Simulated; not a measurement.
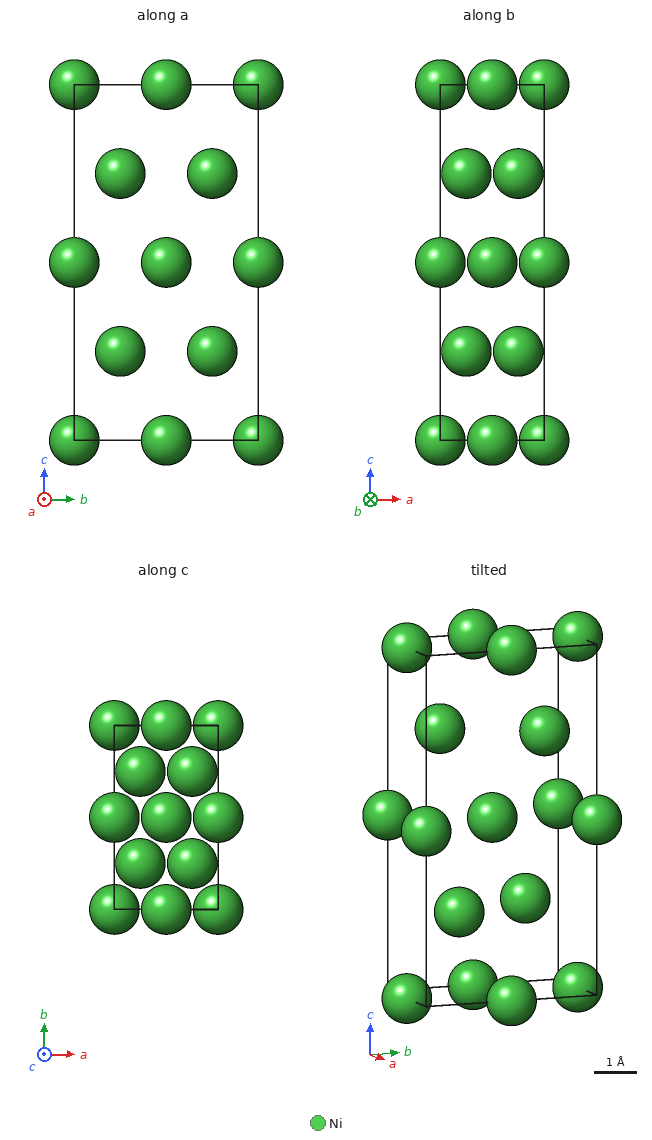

Structure drawing (spheres-only), viewed along the a axis, along the b axis, along the c axis and slightly off an axis. The wireframe shows the drawn cell (a repeat of the simulation cell).

Lattice parameters: a = 2.5112 Å, b = 4.4532 Å, c = 8.6105 Å, α = 90.000°, β = 90.000°, γ = 90.047°.

Question: Convert the drawing into a CIF in P1 with every atom of the cell.

Answer:
```cif
data_structure
_symmetry_space_group_name_H-M 'P 1'
_symmetry_Int_Tables_number 1
_cell_length_a 2.5112
_cell_length_b 4.4532
_cell_length_c 8.6105
_cell_angle_alpha 90.000
_cell_angle_beta 90.000
_cell_angle_gamma 90.047
_cell_volume 96.29
loop_
_atom_site_label
_atom_site_type_symbol
_atom_site_fract_x
_atom_site_fract_y
_atom_site_fract_z
_atom_site_occupancy
Ni1 Ni 0.2500 0.7500 0.2501 1
Ni2 Ni 0.7500 0.7500 0.7501 1
Ni3 Ni 0.2500 0.2500 0.7501 1
Ni4 Ni 0.0000 0.5000 0.0000 1
Ni5 Ni 0.5000 0.5000 0.5000 1
Ni6 Ni 0.0000 0.0000 0.5000 1
Ni7 Ni 0.7500 0.2500 0.2501 1
Ni8 Ni 0.5000 0.0000 0.0000 1
```

It goes back to a structure type filled with this element by a generator (whether the element takes this form wasn't checked). Earlier steps of the study may have refined or changed the cell and positions. It was the input of a calculation with the program.

At this level of theory the cell isn't at rest (stretched, at -6 GPa), so its distances can differ from those at equilibrium, the more so the softer the solid.

Timing: the BLYP equation of state behind this (2 atoms in its input) needed 15 s (wall time) on 2 threads (processor not recorded). The program was a development build.
